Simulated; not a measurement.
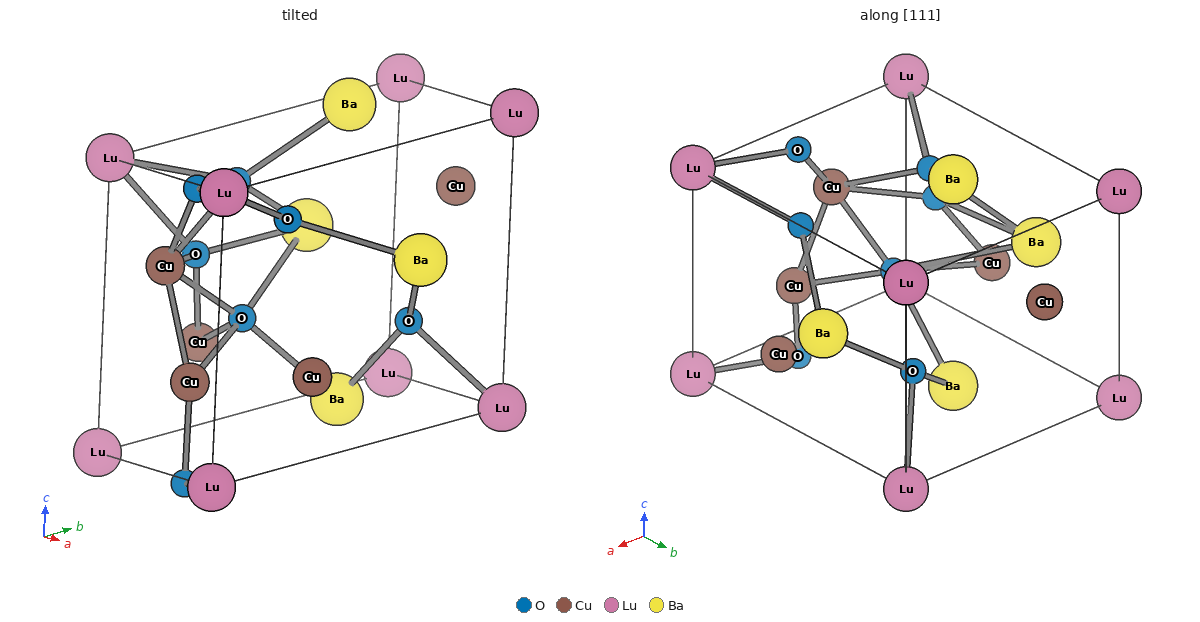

The image is a ball-and-stick drawing of a crystal, viewed slightly off an axis and along [111]. Atoms at the boundary of the simulation cell (the box) are drawn once for each face, edge or corner they touch. Cell: a = 5.385 Å, b = 6.255 Å, c = 5.648 Å, α = 80.32°, β = 84.02°, γ = 94.99°.

The material is Ba2LuCu3O6. Space group: P1, with no symmetry beyond the lattice. The atoms show no order inside the cell. The cell has 12 atoms, namely 2 Ba, 1 Lu, 3 Cu, 6 O.

About the cell: it is a made-up disordered cell, and it is unrelaxed. It was run through an electronic-structure code as a DFT input.

At this level of theory the cell isn't at rest (force components up to 4.3 eV/Å), so its distances can differ from those at equilibrium, the more so the softer the solid.

The run behind this (12 atoms in its input) took 4.8 min (wall time) on one thread (processor not recorded). The program was a development build.
